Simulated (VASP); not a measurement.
```
CELL_PARAMETERS angstrom
3.16000 0.00000 0.00000
-1.58000 2.73664 0.00000
0.00000 0.00000 30.42000
ATOMIC_POSITIONS crystal
S 0.33333 0.66667 0.24655
S 0.33333 0.66667 0.34911
S 0.66667 0.33333 0.44872
S 0.66667 0.33333 0.55128
S 0.33333 0.66667 0.65089
S 0.33333 0.66667 0.75345
Mo 0.66667 0.33333 0.29783
Mo 0.33333 0.66667 0.50000
Mo 0.66667 0.33333 0.70217
```

Theory: Kohn-Sham DFT of a periodic cell, r2SCAN with rVV10, VASP PAW PBE potentials, recommended in VASP 6.6.1.

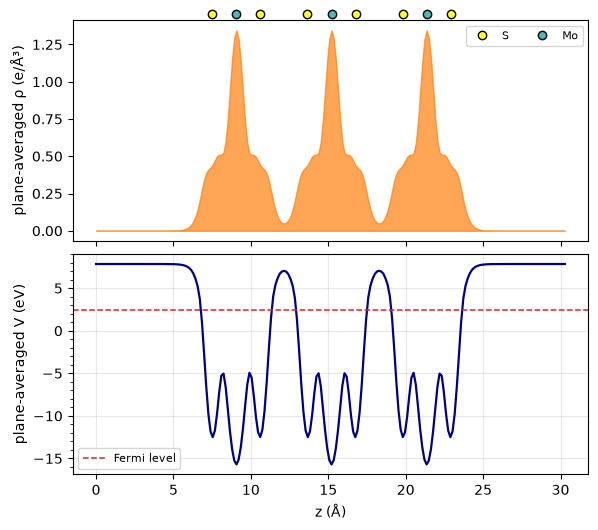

MoS$_{2}$. Plane average of the electrostatic potential energy of an electron and of the valence charge density (pseudo) across the slab. Circles mark the heights of the atoms.

**How far above the Fermi level of the calculation is the vacuum level?**

5.4 eV. The slab has a gap, so where the Fermi level lies in it, or at its edge, is a convention, and this isn't a work function in the metallic sense.

**What are the slab's thickness and the vacuum gap?**

The outermost nuclei are 15.4 Å apart, in 9 atomic planes; the rest of the cell's height, 15.0 Å, is vacuum.

Time and hardware: the VASP run behind this (9 atoms in its input) took 22 min of wall time on one MPI rank of Intel Xeon 6975P-C (Granite Rapids). The command was `mpirun -np 1 vasp_std > vasp.out`. The host was shared, so the time is rough.
